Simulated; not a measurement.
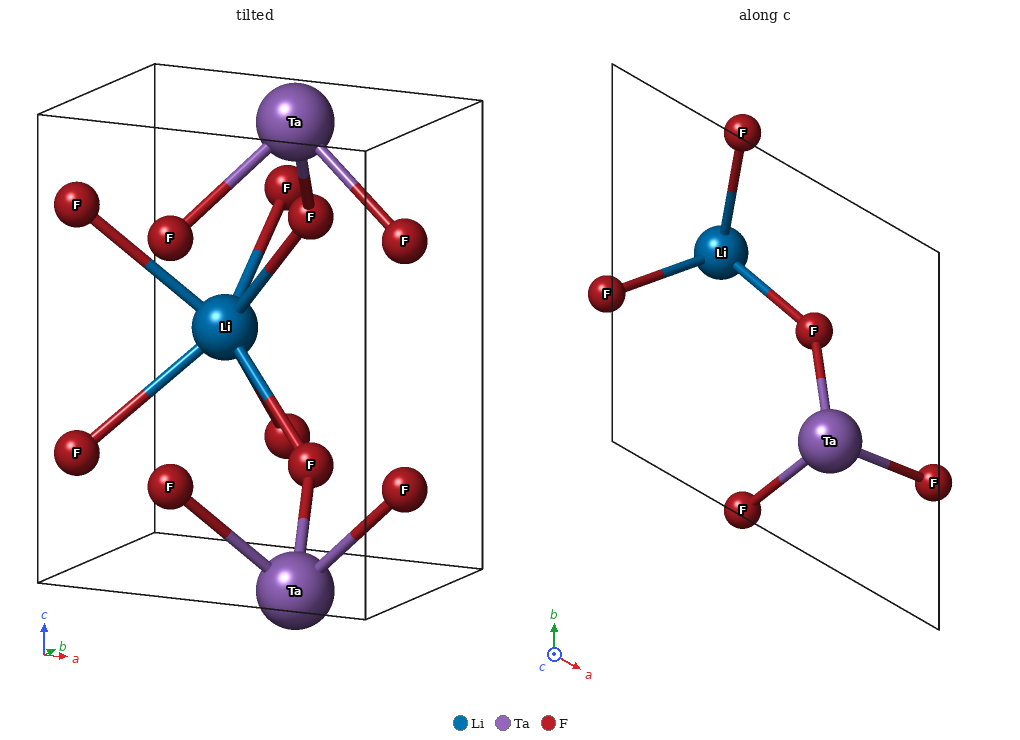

Ball-and-stick representation of a periodic structure, projected slightly off an axis and along the c axis. The conventional unit cell is outlined; an atom on or near a face, edge or corner is repeated at each equivalent position. Cell: a = 5.06 Å, b = 5.06 Å, c = 5.18 Å, α = 90.00°, β = 90.00°, γ = 120.00°.

Its origin is a structure type filled with these elements by a generator (whether the compound takes this form wasn't checked). Earlier steps of the study may have refined or changed the cell and positions. It was run through an electronic-structure code as a DFT input.

What structure is drawn here?

Answer. Its composition is LiTaF6. Space group: P-6 (No. 174). Lattice: primitive hexagonal. In the cell are 1 Li, 1 Ta, 6 F, which makes 1 formula unit. Each Li has six F in a trigonal prismatic arrangement at about 2.1 Å. Ta is linked to six F in a trigonal prismatic arrangement at about 1.9 Å. The neighbours of F is one Li and one Ta in a bent arrangement (about 2.1 Å to Li, 1.9 Å to Ta). With all bonds counted the structure is a three-dimensional framework. Leaving out the bonds to Li, what remains is separate TaF6 groups.

Level of theory and settings: unnamed code, DFT PBEsol, scalar-relativistic, plane waves, PAW, a 420 eV plane-wave basis, a 6×6×6 grid in reciprocal space, Gaussian smearing of 0.02 eV, no spin polarisation.

How large a gap does the method give, if there is one?

Answer. An insulator at this level, with a gap of 5.48 eV, indirect.

How charged are the atoms, by the Bader scheme?

Answer. Li +0.93 e; Ta +3.13 e; F -0.68 e.

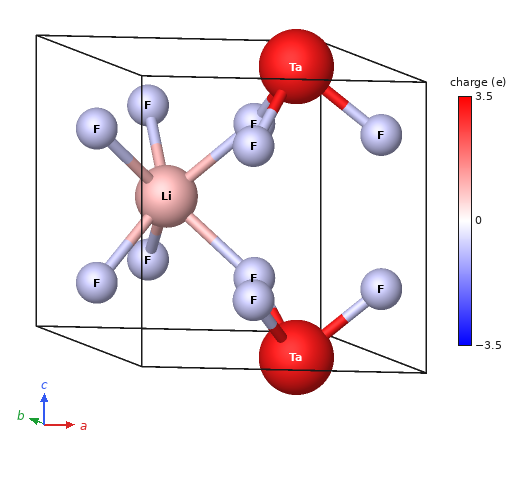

The atoms coloured by those charges. The run's cell of 8 atoms is drawn.

Is the structure in equilibrium?

Answer. No. The largest force is 0.37 eV/Å, on F. The pressure is -3.0 GPa, so the cell would contract.

Cost: the PBEsol single point behind this (8 atoms in its input) needed 2.8 min of wall time on one thread of Arm Neoverse V1, with a peak memory of 0.62 GiB. The command was `dft run input.yaml --threads 1 --pin off --max-ram 2560MiB --backend cpu --events-out ev --progress --plain --runs-dir out`. The host was shared with other jobs. The program was a development build.
